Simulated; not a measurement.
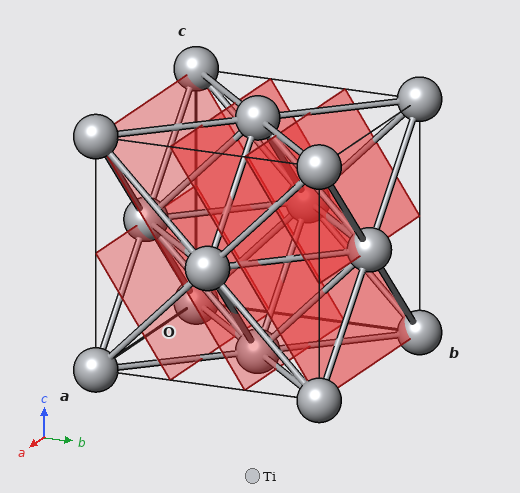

For Ti, the end point of a relaxation with DFT, LDA (PW92), plane waves (420 eV) with PAW, scalar-relativistic; the starting structure was generated, so it need not be a known form of this composition: every member of one family of equally spaced planes, hx + ky + lz = a whole number, that cuts the unit cell is shaded (one member passes through the origin O, touching the cell only at an edge or corner). All values are computed from the atomic coordinates in the standard setting (tolerance 0.002 Å).

a = 4.005 Å, b = 4.005 Å, c = 4.005 Å, α = 90.00°, β = 90.00°, γ = 90.00°.

Question: What are the Miller indices?

Answer: (0 3 2); the opposite sign names the same planes. The member next to the origin meets the axes a never, b at 1/3, c at 1/2.

Question: What is the spacing?

Answer: d = 1.111 Å.

Question: Which atoms of the cell lie in these planes (within 0.03 Å)?

Answer: 2 of the 4 Ti.

Timing: the run behind this took 3.8 s of wall time on 2 threads of Arm Neoverse V1. The host was shared, so the time is rough. The program was a development build.
